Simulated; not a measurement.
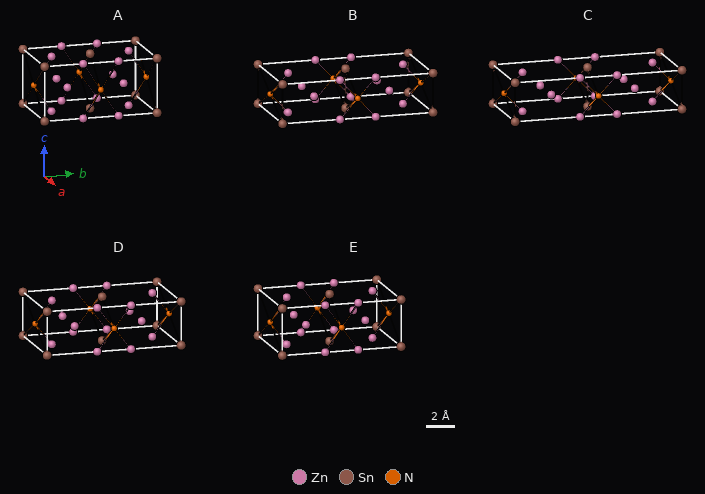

5 geometries from one relaxation of a crystal of Zn4SnN (a generated structure, set up in Cmmm) (coarse preliminary run), in shuffled order. A ball-and-stick model of the conventional cell (2 times the calculation's cell), seen slightly off an axis. Lengths and directions refer to the drawn axes.

These are results of DFT PBE, scalar-relativistic, plane waves, PAW, not measurements. Set-up: plane-wave cutoff 420 eV; k-point mesh 4 × 4 × 4; occupations gaussian; smearing width 0.1 eV; no spin polarisation; cell and atoms relaxed; force threshold 0.04 eV/Å; at most 70 steps.

Q: Put them in the order of the run, from the start to the converged end.

A: A, E, D, B, C. They are steps 0, 5, 14, 17, 27, at +195 meV per atom, +157 meV per atom, +133 meV per atom, +38.2 meV per atom relative to the last. After 21 accepted moves (27 points after the start) the energy has fallen by 195 meV per atom. The largest force component goes from 0.58 to 0.027 eV/Å. Pressure: 0.38 GPa at the start and 0.08 GPa at the end. The line search rejected the trial steps at points 6, 10, 19 of the run, counted from 0. At 3 points the geometry stayed and the basis and grid were re-selected for the new cell (energy shift of 14.2 meV per atom at most each time). The largest moves relative to the cell, 0.59 Å, are those of Zn atoms. N and Sn stay in place. The volume changes by +8.3 %, with a 5.419 → 5.548 Å (+2.4 %), b 8.559 → 12.695 Å (+48.3 %), c 4.105 → 2.928 Å (−28.7 %). Near-neighbour distances that change, for instance: Sn–Sn 4.105 → 2.928 Å, N–Zn 2.456 → 2.031 Å, N–Sn 3.399 → 3.137 Å. The space group stays Cmmm (No. 65).

Limits of the set-up: the k-point mesh may be coarse for a cell with partly filled bands; without a dispersion correction the spacing of layers or molecules that only dispersion holds together is unreliable.

The PBE cell relaxation behind this (6 atoms in its input) took 3.3 min on one thread of Intel Xeon at 2.7 GHz, with a peak memory of 0.45 GiB. Command: `dft run input.yaml --threads 1 --pin off --max-ram 2560MiB --backend cpu --events-out ev --progress --plain --runs-dir out`. The host was shared with other jobs. The program was a development build.
